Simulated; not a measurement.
System: ZnO, space group Fm-3m (No. 225) (cell built by us, not taken from a database).

The given structure:
```cif
data_structure
_symmetry_space_group_name_H-M 'P 1'
_symmetry_Int_Tables_number 1
_cell_length_a 3.0616
_cell_length_b 3.0616
_cell_length_c 3.0616
_cell_angle_alpha 60.000
_cell_angle_beta 60.000
_cell_angle_gamma 60.000
_cell_volume 20.29
loop_
_atom_site_label
_atom_site_type_symbol
_atom_site_fract_x
_atom_site_fract_y
_atom_site_fract_z
_atom_site_occupancy
Zn1 Zn 0.00000 0.00000 0.00000 1
O1 O 0.50000 0.50000 0.50000 1
```

One of the inputs:
```
crystal:
  lattice:
    - [0.0, 2.1429925613, 2.1429925613]
    - [2.1429925613, 0.0, 2.1429925613]
    - [2.1429925613, 2.1429925613, 0.0]
  atoms:
    - { symbol: Zn, position: [0.0, 0.0, 0.0] }
    - { symbol: O, position: [0.5, 0.5, 0.5] }
basis:
  ecutwfc: 420
kpoints:
  mp_grid: { grid: [12, 12, 12] }
hamiltonian:
  xc: pbe
scf:
  occupations: { method: gaussian, width: 0.02 }
output:
  forces: true
  stress: true
  eigenvalues: true
```

Launched with:
```bash
dft run input.yaml --threads 1 --pin off --max-ram 2560MiB --backend cpu --events-out ev --progress --plain --runs-dir out
```

Computed with an electronic-structure code: third-order Birch-Murnaghan fit to density functional energies at scaled volumes of the given relaxed cell, shape and atoms relaxed at each volume (as far as symmetry leaves them free); energies count from the fitted minimum; plane waves with PAW datasets, Γ-centred k mesh. Level: PBE, no spin polarisation.

```tsv
setting	value
wave cutoff	420 eV
k mesh	12×12×12
occupations	Gaussian
smearing width	0.02 eV
```

What does the calculation give for the energy above the minimum and pressure against volume? The volume takes the values 8.928, 9.233, 9.537, 9.842, 10.146, 10.450, 10.755, 11.160 Å³/atom.

A third-order Birch–Murnaghan fit gives V0 = 10.15 Å³/atom, B0 = 165 GPa and B′ = 4.5. The energy above the minimum is 95.6 meV/atom at volume 8.928 Å³/atom and 43.7 meV/atom at 11.160 Å³/atom; the lowest computed point is at volume 10.146 Å³/atom (0.0 meV/atom). The pressure falls from 28.27 GPa at volume 8.928 Å³/atom to −12.67 GPa at 11.160 Å³/atom, and changes sign near 10.15 Å³/atom.

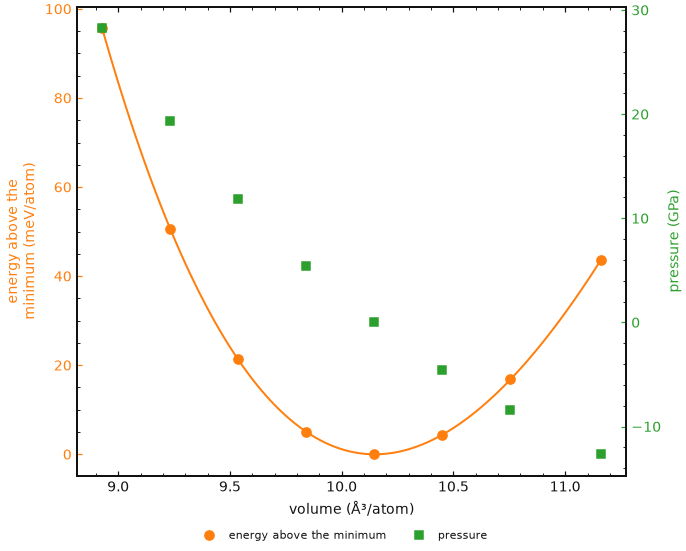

Note: a crossing between the sampled k points may be missed.

Wall times with 2 atoms in the input, where recorded: PBE single point (7 runs), 1 to 1.4 s each; PBE cell relaxation, 2.8 s. They ran on one thread of Arm Neoverse V2. The times give a sense of scale, and aren't a controlled comparison. The hosts were shared with other jobs. The program was a development build.
